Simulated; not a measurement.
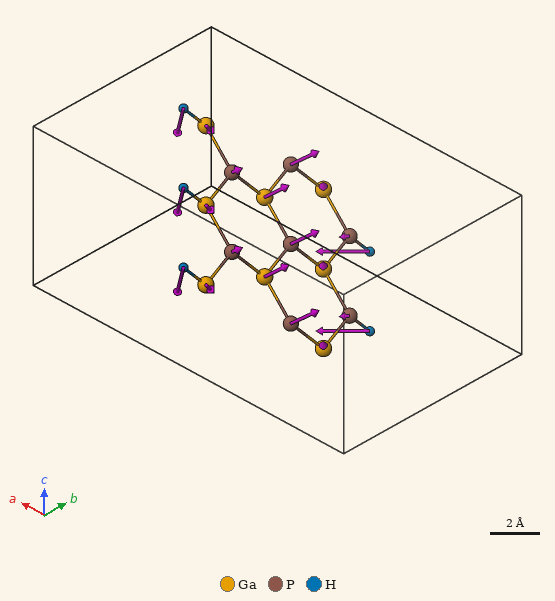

A relaxation of a wire of composition Ga₃P₃H₂. The starting structure is drawn; purple arrows show the displacements (the part carried along by the change of the cell is left out), at their true length.

The picture is a ball-and-stick view of the 2 repeat of the cell, with the vacuum cut short, seen from a free direction.

Case: zigzag ribbon, 3 formula units a period, edges capped with H, edge spins opposed.

The calculation used DFT PBE, scalar-relativistic, plane waves, PAW.

Input file:
```yaml
crystal:
  lattice:
    - [19.8, 0.0, 0.0]
    - [0.0, 9.7, 0.0]
    - [0.0, 0.0, 3.8973775408]
  atoms:
    - { symbol: Ga, position: [0.3542106767, 0.480276937, 0.0] }
    - { symbol: Ga, position: [0.5246767352, 0.480276937, 0.5] }
    - { symbol: Ga, position: [0.6951427937, 0.480276937, 1.0], spin: -1.0 }
    - { symbol: P, position: [0.2973886571, 0.519723063, 0.5], spin: 1.0 }
    - { symbol: P, position: [0.4678547157, 0.519723063, 1.0] }
    - { symbol: P, position: [0.6383207742, 0.519723063, 0.5] }
    - { symbol: H, position: [0.7733136084, 0.5074102195, 1.0] }
    - { symbol: H, position: [0.2266863916, 0.4951821324, 0.5] }
basis:
  ecutwfc: 420
kpoints:
  mp_grid: { grid: [1, 1, 14] }
hamiltonian:
  xc: pbe
scf:
  occupations: { method: gaussian, width: 0.05 }
output:
  forces: true
  stress: true
  eigenvalues: true
  populations: true
  write_density: true
  write_potential: true
  elf: true
  volumetric_format: npy
magnetization:
  spin_polarized: true
relax:
  adjacent_minimum: "off"
  f_tol: 0.02
  max_steps: 45
  cell: { fix: [a, b, alpha, beta, gamma], stress_tol: 0.03 }
```

Launched with:
```bash
dft run input.yaml --threads 4 --pin off --max-ram 11264MiB --backend cpu --events-out ev --progress --plain --runs-dir out
```

> Atoms of which element are displaced furthest, and by how much?

Hydrogen: up to 2.24 Å, against 1.55 Å for phosphorus.

> What did the optimiser do to the structure, and how much energy did it gain?

H8 moves most relative to the centre of the atoms: 2.24 Å. Largest moves by element: H 2.24 Å, P 1.55 Å, Ga 1.37 Å. Along the periodic axis the drawn cell goes c 7.795 → 7.653 Å (−1.8 %). Near-neighbour distances that change, for instance: Ga1–P4 2.282 → 2.322 Å, Ga2–P5 2.282 → 2.314 Å, Ga1–P5 2.282 → 2.305 Å, Ga2–P6 2.282 → 2.291 Å. Bond angles that change, for instance: Ga1–P4–H8 117.2° → 100.8°, Ga1–P5–Ga2 117.2° → 102.6°, Ga2–P6–Ga3 117.2° → 108.4°. Over 20 accepted moves (22 points after the start) the energy falls by 0.436 eV per cell of the calculation. Largest force component: 0.46 eV/Å at the start, 0.0061 eV/Å at the end. The line search rejected the trial step at point 6 of the run, counted from 0. The SCF was repeated once at an unchanged geometry on a basis and grid sized afresh for the cell, which shifted the energy by 0.9 meV per cell of the calculation at most. The program noted that the starting moments weren't kept. Cost: 14 min on 4 threads of AMD EPYC 7R43 64-Core Processor (Zen 3) (shared host), peak memory 1.5 GiB.
